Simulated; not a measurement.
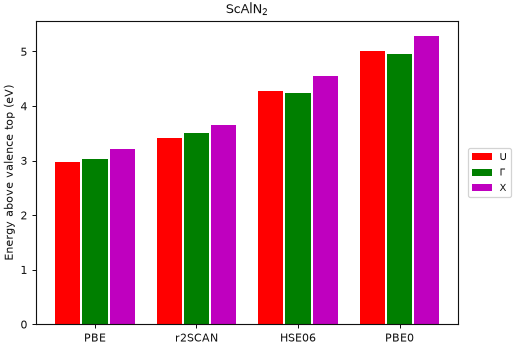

Lowest conduction level at each named k point, counted from the valence-band top at U, by several methods on one cell of ScAlN$_{2}$ (ordered alloy on wurtzite lattice), space group Pmc2_1, 8 atoms in the cell, relaxed with r2SCAN; a = 3.32 Å, b = 5.90 Å, c = 4.95 Å, α = 90.00°, β = 90.00°, γ = 90.00°. All runs are without spin-orbit coupling and carry no moments. In reduced coordinates of the cell that was run, U is (−0.5, −0.5, 0) and X is (−0.5, 0, 0).

Does HSE06 shift these levels rigidly from PBE?

The shifts are +1.30 eV at U, +1.21 eV at Γ and +1.33 eV at X, and at points that aren't plotted +1.31 eV (Y), +1.43 eV (Z), +1.44 eV (T), +1.35 eV (S) and +1.29 eV (R): over the named points that both runs hold, a spread of 0.23 eV on a mean of 1.33 eV, so one shift describes them only roughly.

How do the methods rank at U?

From low to high: PBE 2.97, r2SCAN 3.42, HSE06 4.27, PBE0 5.01 eV.

| method | program | U (eV) | Γ (eV) | X (eV) |
| --- | --- | --- | --- | --- |
| PBE | unnamed code | 2.97 | 3.02 | 3.22 |
| r2SCAN | unnamed code | 3.42 | 3.51 | 3.65 |
| HSE06 | unnamed code | 4.27 | 4.23 | 4.55 |
| PBE0 | unnamed code | 5.01 | 4.95 | 5.29 |

Settings. PBE: built-in PAW set, 8×4×6 k mesh, 420 eV cutoff, Fermi-Dirac smearing of 0.02 eV. r2SCAN: built-in PAW set, 8×4×6 k mesh, 500 eV cutoff, fixed occupations. HSE06: built-in PAW set, 4×4×4 k mesh, 420 eV cutoff, fixed occupations. PBE0: built-in PAW set, 4×4×4 k mesh, 420 eV cutoff, fixed occupations.

The cell was built by a generator and needn't be a form met in nature. r2SCAN, HSE06 and PBE0: the PAW data sets were made with another functional. LDA, GGA and most meta-GGA functionals understate gaps. HSE06 and PBE0: the k mesh is coarse, so the values aren't converged, least of all with exact exchange. In reduced coordinates of the cell that was run, Y is (0, 0, −0.5), Z is (0, −0.5, 0), T is (0, −0.5, −0.5), S is (−0.5, 0, −0.5) and R is (−0.5, −0.5, −0.5).

Wall times with 8 atoms in the input: PBE band structure, 6.3 s; r2SCAN single point, 8.9 s; PBE0 single point, 75 s; HSE06 single point, 81 s. They ran on 4 threads of Intel Xeon Platinum 8488C (Sapphire Rapids). Launch command: `dft run input.yaml --threads 4 --pin off --max-ram 6451MiB --backend cpu --events-out ev --progress --plain --runs-dir out`. The times give a sense of scale, and aren't a controlled comparison. The hosts were shared with other jobs. The program was a development build.
